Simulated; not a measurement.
## Single-point calculation of KEuS₂

- system: KEuS₂ (4 atoms in the cell)
- method: DFT PBE+U, scalar-relativistic, plane waves, PAW, Ueff = 5 eV on Eu f

The run did not end well. It belongs to a series of runs on one base structure; here: flat spin spiral, q = 0.5 H_0. Figures and captions count atoms from 1; the log counts them from 0 in places.

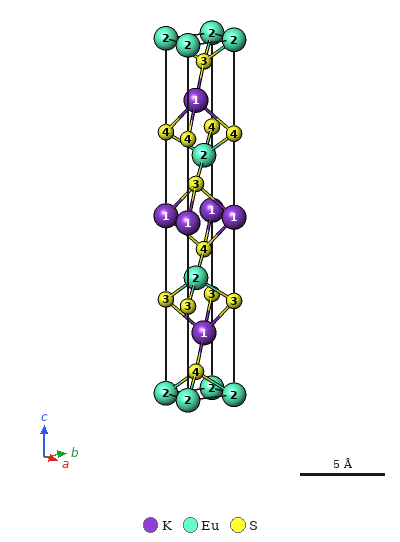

Fig. 1: The input geometry (ball-and-stick view of the cell 3 times as large as that of the calculation, set on its symmetry axes, seen slightly off an axis; atoms are numbered from 1 in the order of the input). An atom can appear more than once, as a periodic image. Near neighbours in the periodic cell (some may lie outside the picture): K has 6 S at 3.17 Å; Eu has 6 S at 2.81 Å; S has 3 Eu at 2.81 Å and 3 K at 3.17 Å.

**The input**
```yaml
crystal:
  lattice:
    - [2.073481822, 1.1971252881, 7.1033258904]
    - [-2.073481822, 1.1971252881, 7.1033258904]
    - [0.0, -2.3942505762, 7.1033258904]
  atoms:
    - { symbol: K, position: [0.5, 0.5, 0.5] }
    - { symbol: Eu, position: [0.0, 0.0, 0.0], spin: 6.87, spin_axis: [1.0, 0.0, 0.0] }
    - { symbol: S, position: [0.2644397127, 0.2644397127, 0.2644397127] }
    - { symbol: S, position: [0.7355602873, 0.7355602873, 0.7355602873] }
basis:
  ecutwfc: 420
  ecutrho_ratio: 4
kpoints:
  mp_grid: { grid: [8, 8, 8] }
hamiltonian:
  xc: pbe
  hubbard: { sites: [{ species: Eu, l: f, u_eff: 5.0 }] }
scf:
  occupations: { method: gaussian, width: 0.05 }
  lower_state_search: "off"
output:
  forces: true
  stress: false
  eigenvalues: true
  populations: true
  hubbard: { sites: [{ species: Eu, l: f }] }
magnetization:
  noncollinear: true
  spin_orbit: false
  spin_spiral: { q: [0.25, -0.09280082, 0.09280082] }
```

Hardware: 4 threads of AMD EPYC (Zen 5), 32 GiB of memory available, shared host.

Launch command:
```bash
dft run input.yaml --threads 4 --pin off --max-ram 9216MiB --backend cpu --events-out ev --progress --plain --runs-dir out
```

**Output**
```
Warning: magnetization.spin_spiral: disabling space-group detection — beside a Hubbard shell, its report or a lock it is not worked out which of the operations that keep the spiral keep those too, and one that does not would average them into another order's, and files of the run's orbitals state none, so no spatial operation reduces the k-mesh or symmetrises the density; of a planar spiral with no Hubbard correction or report and no files of its own orbitals, on a mesh that holds points beside their negatives, k and −k, whose spinors are each other's conjugates with the components exchanged, are solved as one point, and the moment along z is held at nought; crystal.symmetry.detect: false solves the whole mesh
basis.fft_grid_basis auto: the FFT boxes are laid along the combinations [[1, 0, -1], [0, 1, -1], [0, 0, 1]] of the cell's own vectors, 4.147, 4.147 and 7.496 Å long. The dense box has 32×32×54 points. Along the cell's own vectors, as sized, it would have 54×54×54, 2.85 times as many. basis.fft_grid_basis: typed keeps the cell's own vectors: state it where this run's energies or levels are differenced outside the engine with another run's, or held beside a run that keeps those vectors.
K: projections on atomic orbitals take those of the free atom [Ne] 3s2 3p6 4s1, of charge +0.00 (hamiltonian.pseudopotentials.projection_atoms); the dataset's partial waves leave at most 2.3e-7 of an orbital's norm unspanned inside its sphere
Eu: projections on atomic orbitals take those of the free atom [Kr 4d10] 4f7 5s2 5p6 5d0 6s2, of charge +0.00 (hamiltonian.pseudopotentials.projection_atoms); the dataset's partial waves leave at most 1.0e-3 of an orbital's norm unspanned inside its sphere
S: projections on atomic orbitals take those of the free atom [Ne] 3s2 3p4, of charge +0.00 (hamiltonian.pseudopotentials.projection_atoms); the dataset's partial waves leave at most 1.6e-7 of an orbital's norm unspanned inside its sphere
band count auto-derived: 52, from the close of a first SCF at 46 (N_el = 38.0; filled up to band 38; 46 by the electrons, moments and atoms)
Engine: dft, x86_64-unknown-linux-gnu
Pseudopotentials: kind: paw
Pseudopotential: K, paw, valence charge 9, recommended cutoff 420 eV (normal), K.paw
Pseudopotential: Eu, paw, valence charge 17, recommended cutoff 420 eV (normal), Eu.paw
Pseudopotential: S, paw, valence charge 6, recommended cutoff 420 eV (normal), S.paw
Functional definition: PBE
  parameter kappa = 0.804
  parameter beta = 0.06672455060314922
  exchange = pbe_x(kappa = kappa, mu = beta*pi^2/3)
  correlation = pbe_c(beta = beta)
Crystal: 4 atoms, lattice volume = 105.792 Å³
Basis set: ecut = 420 eV, 2027 PW (Γ), FFT grids on a1−a3, a2−a3, a3, exchange–correlation on 64×64×108 points (8 copies of the dense FFT grid, shifted against one another)
Bands: 46, of which v1, the nominal top of the filled ones, is band 38 counted from 1 (37 counted from 0)
Symmetry: 1 space group operations
k-points: 512
Spin spiral: q = (0.25, -0.09280082, 0.09280082) of the reciprocal vectors; moments are told in the frame that turns with it, a site's in that at the site
Non-local potential: K, projectors of the file, l = 0: 3, l = 1: 2, l = 2: 2
Non-local potential: Eu, projectors of the file, l = 0: 3, l = 1: 2, l = 2: 2, l = 3: 3
Non-local potential: S, projectors of the file, l = 0: 2, l = 1: 2, l = 2: 2
PAW form: soft (Blöchl's): semilocal exchange-correlation on the pseudo side does not see the compensation charge
PAW one-centre angular grid: K, 110 points (default); XC on 64 Gauss nodes
PAW one-centre angular grid: Eu, 590 points (default); XC on 64 Gauss nodes
PAW one-centre angular grid: S, 110 points (default); XC on 64 Gauss nodes
Initial density: superposition of atomic densities (chi_scale 0.1, normalization cell, long waves kept (reshape's long-wave potential 0.15 eV rms))
Starting moments: Σ|m| = 6.87 μB on 1 of 4 sites
Initial wavefunctions: pseudopotential atomic-orbital guess
Functional: x = pbe(κ = 0.804, μ = 0.2195149727645171), c = pbe(β = 0.06672455060314922)
SCF iter   1: F=—  HF=-12111.854394 eV  |F-HF|=—  |Δ(HF+E_count)|=         —  Δρ=3.41e-1  dr2=3.05e0  dr2_m=2.84e1  ethr=3.10e-3  |M|=6.73e0 ∫|m|=7.38e0 μB  |m|>n=0.0e0 m-floor=0.0e0 τ_xc=3.1e-2 mc-row=0.0e0  β_m=1.00  ⟨swp⟩=14.8  Hψ=148311  notcnv=0  defer=407
preconditioner: auto → Kerker (q_TF=auto, 2.300 Å⁻¹)  [metal: Δε(μ)=0.006 eV  Ē_g=11.738 eV  σ=0.050 eV  W_gap=0.07  n_scr=28 (ndim 8)  ℏωp=21.1 eV  f_vac=0.000  D(μ)=3.74/eV (n_scr^D=28)]
spin=Noncollinear: Kerker preconditioning applied to the charge; magnetization (m_x, m_y, m_z) channels mix plain (no charge-response kernel on spin).
SCF iter   2: F=—  HF=-12105.476551 eV  |F-HF|=—  |Δ(HF+E_count)|=    6.38e0  Δρ=2.48e-2  dr2=1.50e0  dr2_m=1.78e-1  ethr=3.10e-3  |M|=6.24e0 ∫|m|=7.07e0 μB  |m|>n=1.3e-3 m-floor=1.3e-3 τ_xc=2.2e-1 mc-row=1.3e-3  β_m=0.30  ⟨swp⟩=6.3  Hψ=78406  notcnv=0  defer=1111
SCF iter   3: F=—  HF=-12109.289408 eV  |F-HF|=—  |Δ(HF+E_count)|=    3.81e0  Δρ=2.62e-2  dr2=9.22e-1  dr2_m=2.30e-1  ethr=3.10e-3  |M|=6.36e0 ∫|m|=7.29e0 μB  |m|>n=6.3e-4 m-floor=6.5e-4 τ_xc=1.5e-1 mc-row=6.5e-4  β_m=1.00  ⟨swp⟩=4.1  Hψ=48537  notcnv=0  defer=1113
SCF iter   4: F=—  HF=-12111.000171 eV  |F-HF|=—  |Δ(HF+E_count)|=    1.71e0  Δρ=3.21e-2  dr2=1.30e0  dr2_m=2.69e-1  ethr=2.43e-3  |M|=6.12e0 ∫|m|=6.83e0 μB  |m|>n=3.2e-4 m-floor=3.3e-4 τ_xc=1.2e-1 mc-row=3.3e-4  β_m=0.30  ⟨swp⟩=6.3  Hψ=57672  notcnv=0  defer=1039
SCF iter   5: F=—  HF=-12112.567537 eV  |F-HF|=—  |Δ(HF+E_count)|=    1.57e0  Δρ=1.86e-2  dr2=3.29e-1  dr2_m=5.51e-2  ethr=2.43e-3  |M|=6.33e0 ∫|m|=7.29e0 μB  |m|>n=2.3e-6 m-floor=2.3e-6 τ_xc=9.5e-2 mc-row=2.3e-6  β_m=1.00  ⟨swp⟩=5.4  Hψ=51727  notcnv=0  defer=1037
SCF iter   6: F=—  HF=-12113.294071 eV  |F-HF|=—  |Δ(HF+E_count)|=   7.27e-1  Δρ=1.96e-2  dr2=3.95e-1  dr2_m=5.91e-2  ethr=8.67e-4  |M|=6.33e0 ∫|m|=7.33e0 μB  |m|>n=0.0e0 m-floor=0.0e0 τ_xc=5.2e-2 mc-row=0.0e0  β_m=1.00  ⟨swp⟩=5.8  Hψ=55628  notcnv=0  defer=1049
SCF iter   7: F=—  HF=-12113.566274 eV  |F-HF|=—  |Δ(HF+E_count)|=   2.72e-1  Δρ=7.40e-3  dr2=2.54e-2  dr2_m=1.62e-2  ethr=8.67e-4  |M|=6.21e0 ∫|m|=7.09e0 μB  |m|>n=0.0e0 m-floor=0.0e0 τ_xc=3.2e-2 mc-row=0.0e0  β_m=0.30  ⟨swp⟩=4.3  Hψ=47692  notcnv=0  defer=1031
SCF iter   8: F=—  HF=-12113.713959 eV  |F-HF|=—  |Δ(HF+E_count)|=   1.48e-1  Δρ=1.42e-2  dr2=2.01e-1  dr2_m=5.03e-2  ethr=6.69e-5  |M|=6.16e0 ∫|m|=6.94e0 μB  |m|>n=0.0e0 m-floor=0.0e0 τ_xc=2.2e-2 mc-row=0.0e0  β_m=0.30  ⟨swp⟩=2.5  Hψ=47509  notcnv=0  defer=1035
SCF iter   9: F=—  HF=-12113.792631 eV  |F-HF|=—  |Δ(HF+E_count)|=   7.87e-2  Δρ=4.20e-3  dr2=9.59e-3  dr2_m=5.19e-3  ethr=6.69e-5  |M|=6.20e0 ∫|m|=7.01e0 μB  |m|>n=0.0e0 m-floor=0.0e0 τ_xc=1.6e-2 mc-row=0.0e0  β_m=1.00  ⟨swp⟩=5.7  Hψ=51492  notcnv=0  defer=1036
SCF iter  10: F=—  HF=-12113.868344 eV  |F-HF|=—  |Δ(HF+E_count)|=   7.57e-2  Δρ=1.61e-2  dr2=3.27e-1  dr2_m=5.09e-2  ethr=2.52e-5  |M|=6.13e0 ∫|m|=6.78e0 μB  |m|>n=0.0e0 m-floor=0.0e0 τ_xc=1.2e-2 mc-row=0.0e0  β_m=0.30  ⟨swp⟩=2.1  Hψ=43080  notcnv=0  defer=1047
SCF iter  11: F=—  HF=-12114.106476 eV  |F-HF|=—  |Δ(HF+E_count)|=   2.38e-1  Δρ=3.99e-2  dr2=1.97e0  dr2_m=2.51e-1  ethr=2.52e-5  |M|=6.01e0 ∫|m|=6.43e0 μB  |m|>n=0.0e0 m-floor=0.0e0 τ_xc=9.7e-3 mc-row=0.0e0  β_m=0.30  ⟨swp⟩=4.3  Hψ=49176  notcnv=0  defer=1043
SCF iter  12: F=—  HF=-12114.319183 eV  |F-HF|=—  |Δ(HF+E_count)|=   2.13e-1  Δρ=4.36e-2  dr2=2.37e0  dr2_m=1.97e-1  ethr=2.52e-5  |M|=5.98e0 ∫|m|=6.31e0 μB  |m|>n=0.0e0 m-floor=0.0e0 τ_xc=7.2e-3 mc-row=0.0e0  β_m=0.30  ⟨swp⟩=4.4  Hψ=49871  notcnv=0  defer=1043
SCF iter  13: F=—  HF=-12114.564115 eV  |F-HF|=—  |Δ(HF+E_count)|=   2.45e-1  Δρ=4.74e-2  dr2=2.80e0  dr2_m=1.36e-1  ethr=2.52e-5  |M|=5.96e0 ∫|m|=6.24e0 μB  |m|>n=0.0e0 m-floor=0.0e0 τ_xc=5.7e-3 mc-row=0.0e0  β_m=0.30  ⟨swp⟩=3.2  Hψ=31103  notcnv=0  defer=1096
SCF iter  14: F=—  HF=-12114.755326 eV  |F-HF|=—  |Δ(HF+E_count)|=   1.91e-1  Δρ=4.98e-2  dr2=3.10e0  dr2_m=8.28e-2  ethr=2.52e-5  |M|=5.95e0 ∫|m|=6.21e0 μB  |m|>n=0.0e0 m-floor=0.0e0 τ_xc=4.8e-3 mc-row=0.0e0  β_m=0.30  ⟨swp⟩=3.8  Hψ=35052  notcnv=0  defer=1096
SCF iter  15: F=—  HF=-12114.727651 eV  |F-HF|=—  |Δ(HF+E_count)|=   2.77e-2  Δρ=4.76e-2  dr2=2.85e0  dr2_m=3.91e-2  ethr=2.52e-5  |M|=5.95e0 ∫|m|=6.19e0 μB  |m|>n=0.0e0 m-floor=0.0e0 τ_xc=3.8e-3 mc-row=0.0e0  β_m=0.30  ⟨swp⟩=4.1  Hψ=48266  notcnv=0  defer=1096
Mixer restart at iter 15: flushing history
spin-set hold released at iteration 15 (site moments' squared step at or under half its running peak, from the soft ceiling on): the magnetisation degrees of freedom join the quasi-Newton model from the next iteration; the mixer history was flushed
SCF iter  16: F=—  HF=-12114.138535 eV  |F-HF|=—  |Δ(HF+E_count)|=   5.89e-1  Δρ=2.38e-2  dr2=8.75e-1  dr2_m=1.46e-3  ethr=2.52e-5  |M|=5.98e0 ∫|m|=6.26e0 μB  |m|>n=0.0e0 m-floor=0.0e0 τ_xc=3.0e-3 mc-row=0.0e0  β_m=0.41  ⟨swp⟩=6.8  Hψ=87722  notcnv=0  defer=1450
SCF iter  17: F=—  HF=-12113.980194 eV  |F-HF|=—  |Δ(HF+E_count)|=   1.58e-1  Δρ=1.25e-2  dr2=3.79e-2  dr2_m=3.85e-2  ethr=2.52e-5  |M|=6.04e0 ∫|m|=6.43e0 μB  |m|>n=0.0e0 m-floor=0.0e0 τ_xc=2.1e-3 mc-row=0.0e0  β_m=0.68  ⟨swp⟩=8.9  Hψ=86557  notcnv=0  defer=1586
SCF iter  18: F=—  HF=-12113.988504 eV  |F-HF|=—  |Δ(HF+E_count)|=   8.31e-3  Δρ=1.06e-2  dr2=4.67e-2  dr2_m=2.77e-2  ethr=2.52e-5  |M|=6.09e0 ∫|m|=6.58e0 μB  |m|>n=0.0e0 m-floor=0.0e0 τ_xc=2.6e-3 mc-row=0.0e0  β_m=0.84  ⟨swp⟩=6.7  Hψ=68816  notcnv=0  defer=1260
SCF iter  19: F=—  HF=-12113.991899 eV  |F-HF|=—  |Δ(HF+E_count)|=   3.39e-3  Δρ=3.94e-3  dr2=1.69e-2  dr2_m=3.54e-3  ethr=2.52e-5  |M|=6.08e0 ∫|m|=6.61e0 μB  |m|>n=0.0e0 m-floor=0.0e0 τ_xc=4.0e-3 mc-row=0.0e0  β_m=0.75  ⟨swp⟩=8.7  Hψ=81166  notcnv=0  defer=1284
```

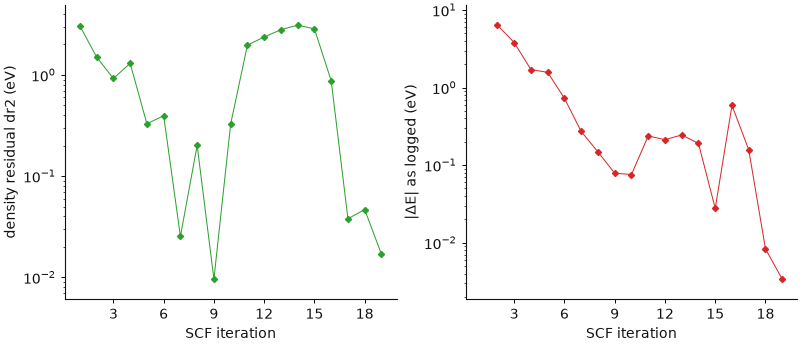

Fig. 2: Convergence of the self-consistent field: density residual dr2 and size of the energy change against the SCF iteration. The run ended after 19 iterations.

```
Error: SIGTERM received: cancelled by the caller after 19 completed SCF iterations
```

**What the run reported**

```json
{"quantity": "outcome", "value": "stopped at the time limit"}
{"quantity": "space group (tolerance 0.01 Å)", "value": "R-3m (166)"}
{"quantity": "wall time", "value": "1.8 min (CPU time 7.2 min)"}
{"quantity": "peak memory", "value": "5.9 GiB"}
```

The run was cut off by its time limit, so the output is incomplete.
